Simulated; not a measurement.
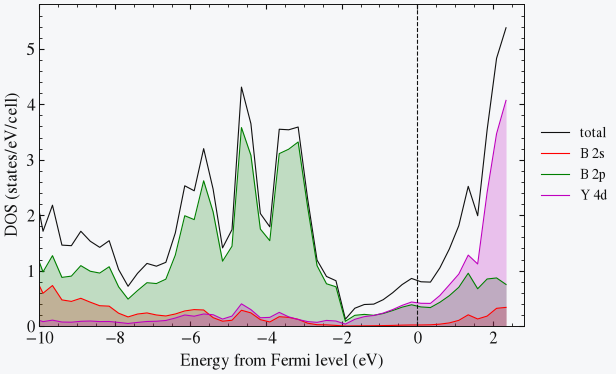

What does this figure show?

Density of states of YB6, space group Pm-3m, 7 atoms in the cell. Computed with an electronic-structure code: DFT with PBE, PAW plane waves, no spin polarisation, 8×8×8 k mesh. Energies are counted from the Fermi level. The partial curves are projected on Löwdin-orthogonalised atomic shells.

It is a metal. The density of states at the Fermi level is about 0.83 per eV and cell (mean within 0.25 eV), or 0.12 per atom. By projected weight, the states within 0.3 eV of the Fermi level are Y 4d (50 %) and B 2p (45 %).

The structure was built from a prototype or by substitution, so it need not be a known phase. The atoms aren't at rest in this cell (largest force 0.7 eV/Å), so the relaxed material can differ.

Timing: the run behind this (7 atoms in its input) needed 45 s (wall time) on one thread (processor not recorded). The program was a development build.
